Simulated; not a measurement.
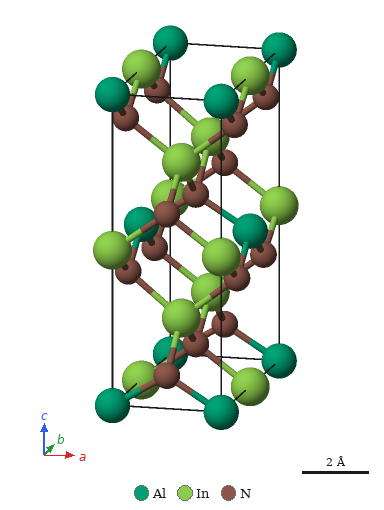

Shown here is a ball-and-stick view of the crystal, taken slightly off an axis. The wireframe shows the conventional unit cell.

AlIn3N4, space group Amm2 (No. 38), a = 3.41 Å, b = 6.86 Å, c = 9.71 Å, α = 90.00°, β = 90.00°, γ = 90.00°.

Electronic-structure method: unnamed code, difference of finished runs, DFT, HSE06, plane waves, PAW. Parameters: a cutoff energy of 420 eV.

**What is the electronic character?**

A semiconductor at this level, with a gap of 1.21 eV.

Its origin is a structure type filled with these elements by a generator (whether the compound takes this form wasn't checked). Earlier steps of the study, as a rule a relaxation of our own, may have changed the cell and positions, so they can lie some per cent off the listed ones. It was run through an electronic-structure code as a DFT input.
